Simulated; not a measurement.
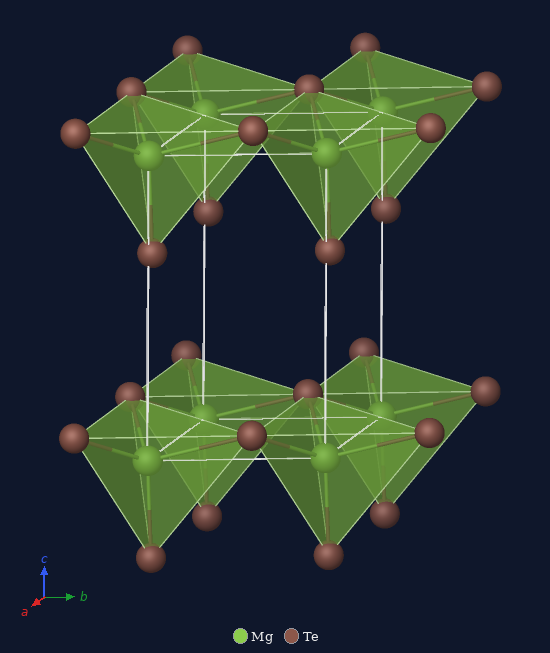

Drawn in the polyhedral manner and seen slightly off an axis. The cell (the run's own, in a reduced setting) is drawn as a box. Some neighbours outside the box are added.

Edges and angles: a = 4.457 Å, b = 4.490 Å, c = 7.784 Å, α = 91.36°, β = 90.72°, γ = 118.64°.

The composition is MgTe₂.

Q: How is Mg coordinated?

A: Each Mg has four Te in a distorted tetrahedral arrangement at about 2.5 to 2.9 Å.

Q: What extended units do the bonds make?

A: The bonds build MgTe2 layers parallel to (001).

Q: Identify the polyhedra and their connectivity.

A: The polyhedra are MgTe4 tetrahedra; they share corners.

This is a known structure type with an atom taken out, added or moved, with the atoms shaken, not relaxed. A calculation with the program used it as input.

At this level of theory the cell isn't at rest (force components up to 1.4 eV/Å), so its distances can differ from those at equilibrium, the more so the softer the solid.

The run behind this (3 atoms in its input) took 12 s of wall time on 2 threads (processor not recorded). The program was a development build.
